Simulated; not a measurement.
```
CELL_PARAMETERS angstrom
5.79848 -10.03818 -0.00060
2.89924 5.01909 -0.00030
-1.92004 0.00000 6.31442
ATOMIC_POSITIONS crystal
Ni 0.16670 0.66660 0.00000
Ni 0.66670 0.66660 0.00000
Ni 0.33330 0.33340 0.00000
Ni 0.83330 0.33341 0.00000
P 0.02887 0.05775 0.17113
P 0.52887 0.05775 0.17113
P 0.47113 0.94225 0.82887
P 0.97113 0.94225 0.82887
S 0.04019 0.42294 0.24105
S 0.54019 0.42294 0.24105
S 0.28853 0.91962 0.75895
S 0.78853 0.91962 0.75895
S 0.13070 0.26141 0.75825
S 0.63070 0.26141 0.75825
S 0.36929 0.73859 0.24175
S 0.86930 0.73859 0.24175
S 0.21147 0.08038 0.24105
S 0.71147 0.08038 0.24105
S 0.45981 0.57707 0.75895
S 0.95981 0.57707 0.75895
```

Space group C2/m (the run itself found C2); not relaxed (largest force 0.3 eV/Å); the SCF solution may not be the lowest one; Hubbard U of 2 eV on Ni d only; the program warned that another magnetic order may lie lower; spin-polarised.

Theory: DFT PBEsol+U, scalar-relativistic, plane waves, PAW.

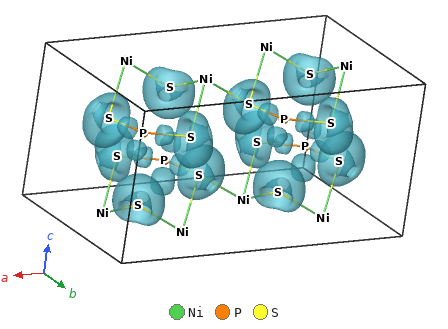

NiPS3. Isosurface of the electron localisation function at 0.8 (cyan), seen at an oblique angle. Core shells and regions of very low density are left out. Sticks mark near contacts.

In a PAW calculation such maps are meaningful between the atoms, not at the nuclei.

Question: What do the ELF domains correspond to?

Answer: The ELF exceeds this value in two regions between bonded P–P atoms (shared pairs), twelve regions between bonded P–S atoms (shared pairs) and twelve regions wrapped around S (the valence shell of each), counted in one cell of 20 atoms. Any copies at cell faces, edges or corners count once.

Values along some short contacts:
P–S (2.03 Å): the ELF peaks at about 0.90 between the atoms; localised, covalent bonding. P–P (2.16 Å): the ELF peaks at about 0.95 between the atoms; a shared electron pair.

Question: How are the moments arranged in this solution?

Answer: Antiferromagnetic in this solution, which needn't be the ground state, with every nearest magnetic neighbour opposed; site moments Ni: +1.2 μB (×2) and −1.2 μB (×2) in one cell of 20 atoms.

The PBEsol+U single point behind this (20 atoms in its input) took 86 s of wall time on 4 threads of Intel Xeon 6975P-C (Granite Rapids), with a peak memory of 2.6 GiB. The command was `dft run input.yaml --threads 4 --pin off --max-ram 12288MiB --backend cpu --events-out ev --progress --plain --runs-dir out`. The host was shared, and the program was a development build.
